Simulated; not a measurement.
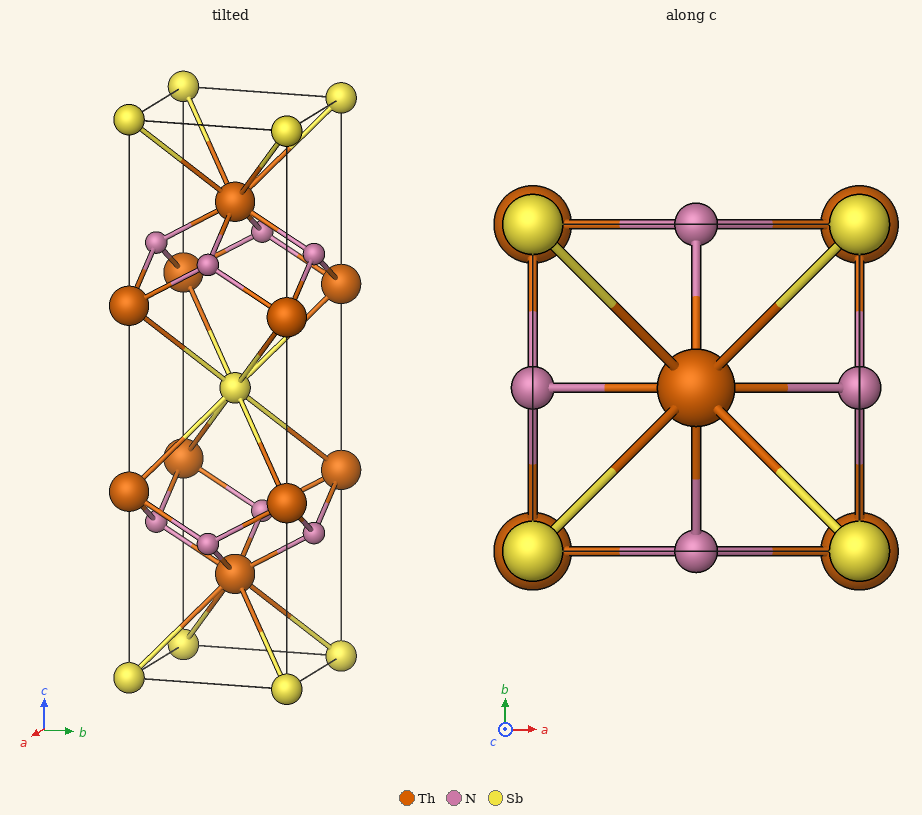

Ball-and-stick drawing of the structure, looking slightly off an axis and along the c axis. The outline marks the conventional unit cell.

Th2SbN2, ThCr₂Si₂ type, space group I4/mmm (No. 139), a = 4.057 Å, b = 4.057 Å, c = 13.884 Å, α = 90.00°, β = 90.00°, γ = 90.00°. It goes back to a structure type known for this compound. Earlier steps of the study may have refined or changed the cell and positions. It was the input of a calculation with the program.

This one geometry was computed with an electronic-structure code (DFT, plane waves, PAW) at four levels of theory: LDA, r2SCAN, PBE with spin-orbit coupling and PBEsol.

Which level gives the highest pressure at this volume, and what does that say about its equilibrium volume?

Answer. Highest: r2SCAN (-0.3 GPa) and PBE with spin-orbit coupling (-0.4 GPa), which points to the largest equilibrium volume. Lowest, with the smallest volume: LDA (-5.5 GPa). Levels within 0.5 GPa of each other can't be told apart.

How does the band gap change with the level of theory?

Answer. All levels give a metal.

Collect the results in a table.

Answer.
| level | cutoff (eV) | k-mesh of the run's cell | gap (eV) | pressure (GPa) |
| --- | --- | --- | --- | --- |
| LDA | 420 | 10×10×10 | metal | -5.5 |
| r2SCAN | 500 | 10×10×10 | metal | -0.3 |
| PBE with spin-orbit coupling | 420 | 10×10×10 | metal | -0.4 |
| PBEsol | 420 | 10×10×10 | metal | -3.6 |

Gaps are taken on the k-mesh, the band path or extra points of each run.

Wall times with 5 atoms in the input: LDA single point, 6.9 s; PBEsol single point, 7.1 s; r2SCAN single point, 18 s; PBE single point with spin-orbit coupling, 70 s. They ran on 4 threads of Arm Neoverse V2. Launch command: `dft run input.yaml --threads 4 --pin off --max-ram 8192MiB --backend cpu --events-out ev --progress --plain --runs-dir out`. This isn't a like-for-like benchmark. The hosts were shared, so the times are rough. The program was a development build.
